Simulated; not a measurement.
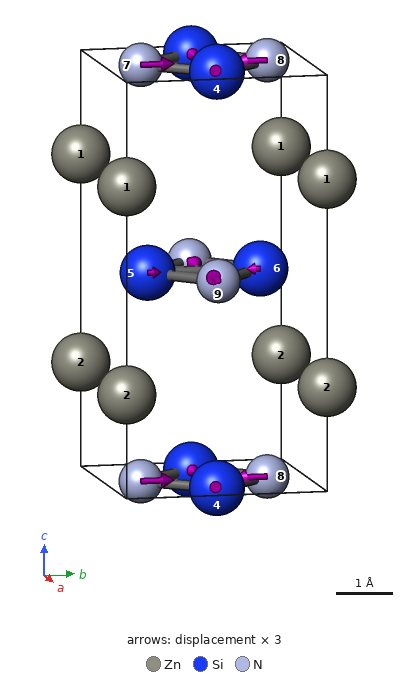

This is a relaxation of crystalline ZnSi₂N₂ (a generated structure, set up in P4_2/mmc) (coarse preliminary run). The starting structure is drawn; purple arrows show the displacements (the part carried along by the change of the cell is left out), 3 times their true length.

A ball-and-stick model of the cell of the calculation, seen slightly off an axis.

All numbers below come from an electronic-structure code, DFT PBE, scalar-relativistic, plane waves, PAW. Settings: plane-wave cutoff 420 eV; k-point mesh 6 × 6 × 2; occupations gaussian; smearing width 0.1 eV; no spin polarisation; cell and atoms relaxed; force threshold 0.04 eV/Å; at most 70 steps.

Q: Describe the change and its energy.

A: After 12 accepted moves (14 points after the start) the energy has fallen by 1637 meV per atom. The largest force component goes from 12 to 0.015 eV/Å. Pressure: 98.68 GPa at the start and 0.01 GPa at the end. The SCF was repeated twice at an unchanged geometry on a basis and grid sized afresh for the cell, which shifted the energy by 75.2 meV per atom at most. The largest moves relative to the cell, 0.22 Å, are those of N atoms. Largest moves by element: N 0.22 Å, Si 0.09 Å. Zn stays in place. The volume changes by +48.2 %, with a = b 3.727 → 4.620 Å (+24.0 %), c 7.648 → 7.377 Å (−3.5 %). Some distances before and after: N–N 1.376 → 2.136 Å, Si–Si 1.632 → 2.198 Å, Si–Si 2.095 → 2.421 Å, N–Si 1.574 → 1.735 Å. Near contacts open: N–N (1.38 → 2.14 Å). Bond angles that change, for instance: N–Si–N 96.6° → 91.5°, Si–N–Si 83.4° → 88.5°, Si–Si–N 131.7° → 134.3°. The space group stays P4_2/mmc (No. 131). The run took 2.5 min on 1 thread of Intel(R) Xeon(R) Processor @ 2.70GHz, with other jobs on the host, peak memory 0.47 GiB.

Limits of the set-up: the k-point mesh may be coarse for a cell with partly filled bands.
